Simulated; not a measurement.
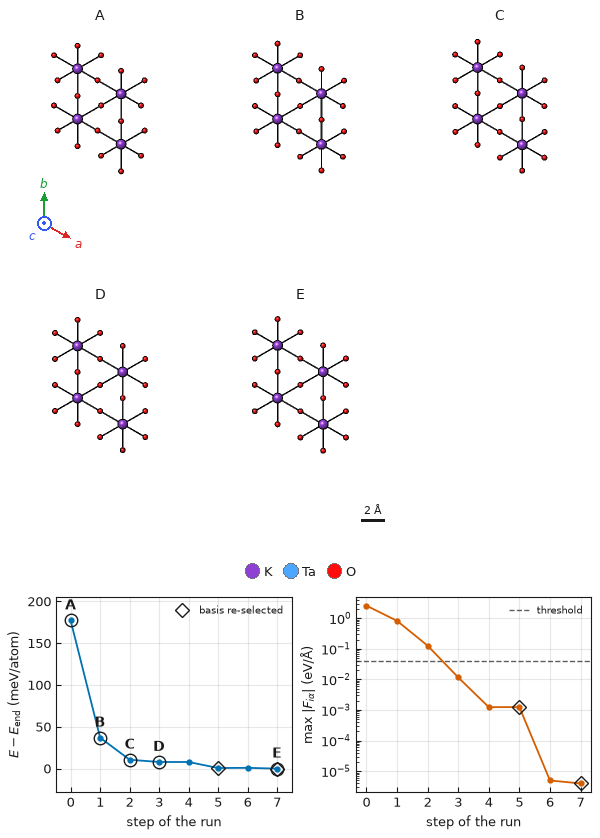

Frames of a relaxation of a crystal of KTaO$_{3}$ (a generated structure, set up in P-62m) (coarse preliminary run), marked on the history of the run. A ball-and-stick model of the cell of the calculation, seen along the c axis.

The calculation used DFT PBE, scalar-relativistic, plane waves, PAW. Set-up: plane-wave cutoff 420 eV; k-point mesh 6 × 6 × 4; occupations gaussian; smearing width 0.1 eV; collinear spin; cell and atoms relaxed; force threshold 0.04 eV/Å; at most 70 steps.

> Describe the path.

The largest moves relative to the cell, 0.20 Å, are those of O atoms. K and Ta stay in place. The drawn cell changes as follows: a = b 4.536 → 4.753 Å (+4.8 %), c 5.552 → 5.628 Å (+1.4 %); the volume changes by +11.3 %. Some distances before and after: K–O 2.081 → 2.376 Å, K–O 2.455 → 2.376 Å, K–Ta 2.776 → 2.814 Å. The space group (tolerance 0.01 Å) goes from P-62m (No. 189) to P6/mmm (No. 191). After 5 accepted moves (7 points after the start) the energy has fallen by 177 meV per atom. The largest force component goes from 2.6 to under 0.0001 eV/Å. The pressure goes from 6.32 to 0.05 GPa. The SCF was repeated twice at an unchanged geometry on a basis and grid sized afresh for the cell, which shifted the energy by 7.2 meV per atom at most. Cost: 3.4 min on 1 thread of Intel(R) Xeon(R) Processor @ 2.50GHz (Skylake/Cascade Lake), with other jobs on the host, peak memory 0.44 GiB. Energy changes below include the shifts from bases selected anew. From step 0 to 1: O atoms move most (0.12 Å), volume +2.3 %, energy −140 meV per atom. From step 1 to 2: O atoms move most (0.05 Å), volume +3.7 %, energy −26.4 meV per atom. From step 2 to 3: volume +2.4 %, energy −2.7 meV per atom. From step 3 to 7: volume +2.5 %, energy −7.9 meV per atom.

Limits of the set-up: without a dispersion correction the spacing of layers or molecules that only dispersion holds together is unreliable.
